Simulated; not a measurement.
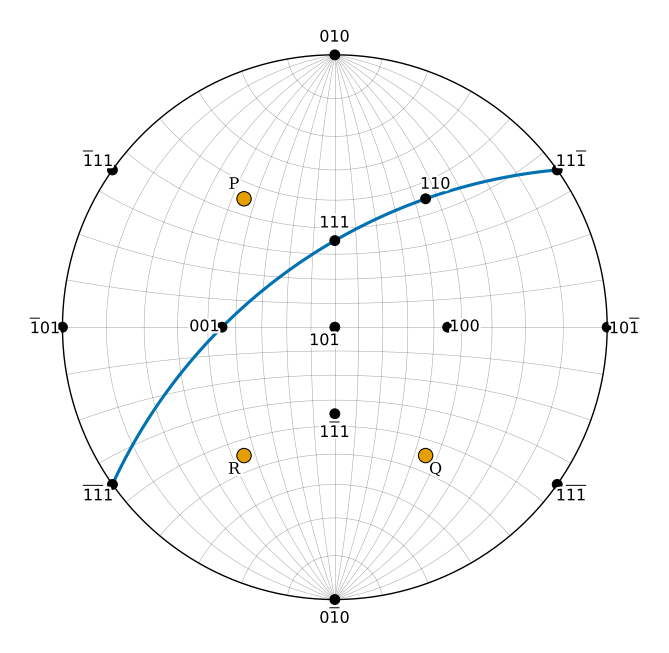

Stereographic projection of plane normals (upper hemisphere) centred on (1 0 1). Crystal: Mn, the geometry relaxed with the program, DFT PBE, scalar-relativistic, plane waves, PAW; the starting structure was generated, so it need not be a known form of this composition. All values are computed from the atomic coordinates in the standard setting (tolerance 0.002 Å).

a = 3.503 Å, b = 3.503 Å, c = 3.503 Å, α = 90.00°, β = 90.00°, γ = 90.00°.

**Index the poles marked P, Q, R.**

P is (0 1 1), 60.0° from the centre; Q is (1 −1 0), 60.0° from the centre; R is (0 −1 1), 60.0° from the centre.

**Which zone does the coloured great circle trace?**

The zone [1 −1 0]: its poles satisfy h − k = 0.

**What is the angle between the normals of (1 1 0) and (1 −1 1), and what are their d_hkl = 1/|g|?**

90.0°; d = 2.477 Å and 2.022 Å.

Run time: the PBE cell relaxation behind this took 11 s on one thread (processor not recorded). The program was a development build.
